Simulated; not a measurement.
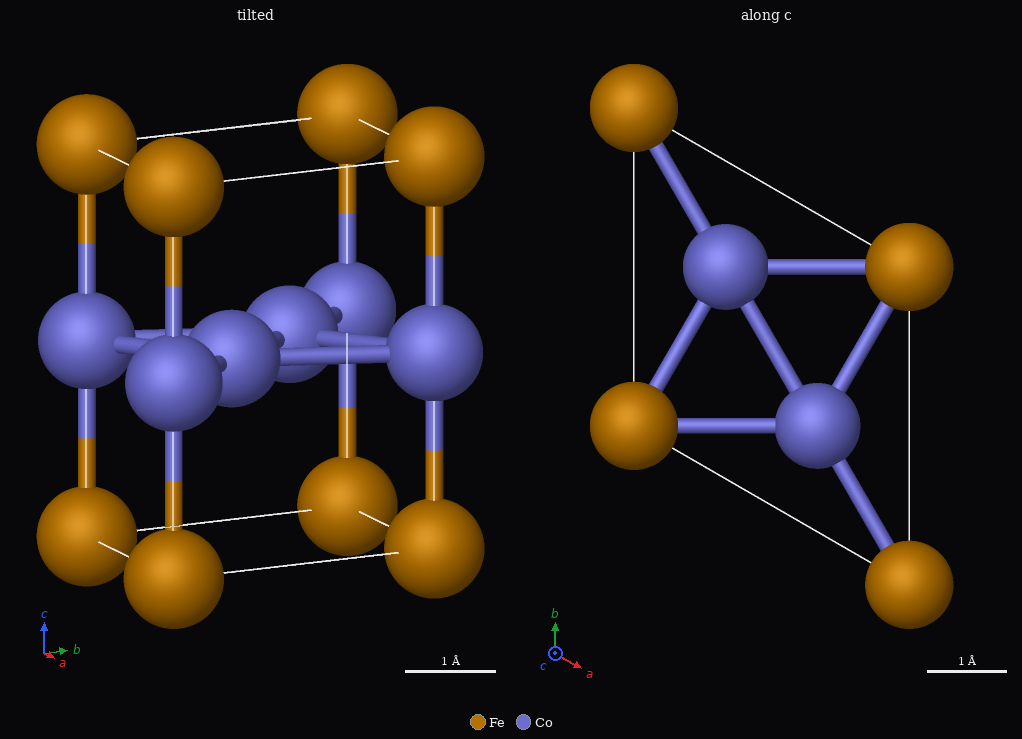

This ball-and-stick model is shown slightly off an axis and along the c axis. The lines enclose the conventional unit cell; boundary atoms appear with their images. Cell: a = 4.05 Å, b = 4.05 Å, c = 4.43 Å, α = 90.00°, β = 90.00°, γ = 120.00°.

Source of the structure: a random cell made by a generator, so it need not be a real form of the compound. Earlier steps of the study may have refined or changed the cell and positions. It went into a calculation with the program.

Describe the crystal.

Answer. The solid is FeCo3. The lattice is primitive hexagonal and the space group P6/mmm (No. 191). With Z = 1, the cell contains 1 Fe, 3 Co. Around each Fe lie two Co in a linear arrangement at about 2.2 Å. Co takes two kinds of site: 2d with six Co at about 2.3 Å; 1b with six Co and two Fe (about 2.3 Å to Co, 2.2 Å to Fe). The bonds build a three-dimensional framework.

All computed values are from the program, DFT PBE, scalar-relativistic, plane waves, PAW. Settings: a 420 eV plane-wave basis, k-grid 12×12×10, Gaussian smearing of 0.1 eV, collinear spins.

Which atoms carry magnetic moments in this run, and how do they order?

Answer. The state reached is ferromagnetic. Sizes: Fe 3.1 μB and Co 1.6 to 1.8 μB; net moment 8.3 μB in the run's cell of 4 atoms.

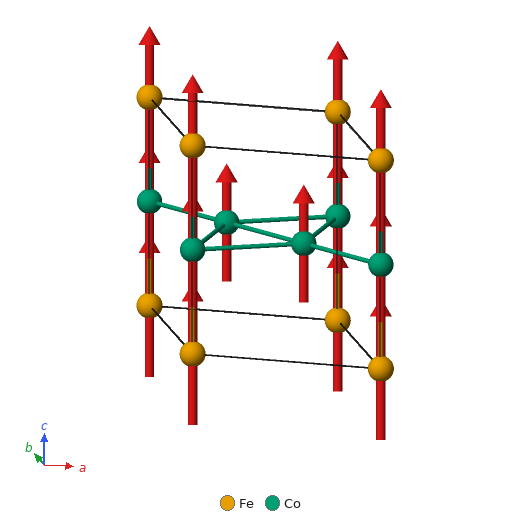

Site moments above 0.25 μB as arrows, small induced ones on non-metal atoms left out (red along the largest or up, blue against, purple across). The run's cell of 4 atoms is drawn.

What does the calculation say: metal or gapped?

Answer. No gap: in this calculation bands cross the Fermi level.

What charge does Bader's analysis assign to each element?

Answer. Fe +0.52 e; Co -0.48 to -0.02 e.

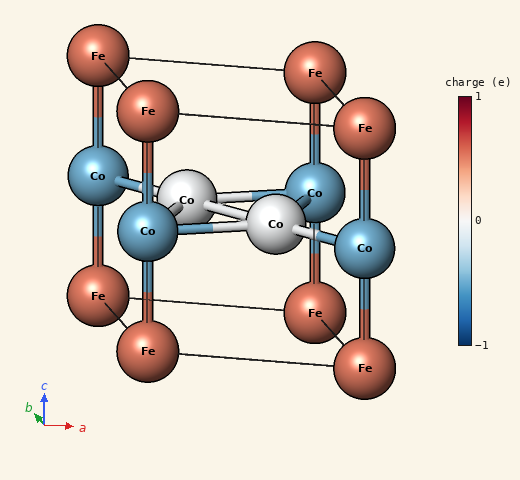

The atoms coloured by those charges. The run's cell of 4 atoms is drawn.

Is this the optimised geometry for these settings?

Answer. Yes. All forces vanish to within 0.01 eV/Å. The pressure is 0.0 GPa, close to zero.

Run time: the run behind this (4 atoms in its input, 2 SCF iterations) needed 2.1 min (wall time) on one thread of Arm Neoverse V2, with a peak memory of 0.71 GiB. The command was `dft run input.yaml --threads 1 --pin off --max-ram 2560MiB --backend cpu --events-out ev --progress --plain --runs-dir out`. The host was shared, and the program was a development build.
